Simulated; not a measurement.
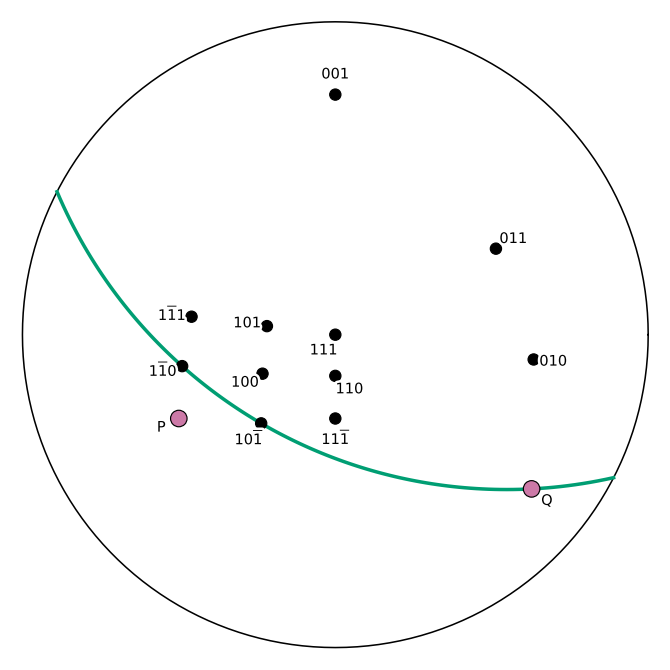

Stereographic projection of plane normals (upper hemisphere) centred on (1 1 1). Crystal: Cr, the input geometry of an electronic-structure calculation (not necessarily at equilibrium); the starting structure was generated, so it need not be a known form of this composition. Geometry calculated from the standardised cell; symmetry tolerance 0.002 Å.

a = 2.366 Å, b = 4.898 Å, c = 7.953 Å, α = 90.00°, β = 90.00°, γ = 90.00°.

**Index the poles marked P, Q.**

P is (1 −1 −1), 59.1° from the centre; Q is (0 1 −1), 77.2° from the centre.

**Which zone does the coloured great circle trace?**

The zone [1 1 1]: its poles satisfy h + k + l = 0.

**What is the angle between the normals of (0 1 −1) and (1 −1 0), and what are their d_hkl = 1/|g|?**

111.7°; d = 4.170 Å and 2.131 Å.

Timing: the run behind this (2 atoms in its input) took 3.3 min of wall time on 2 threads (processor not recorded). The program was a development build.
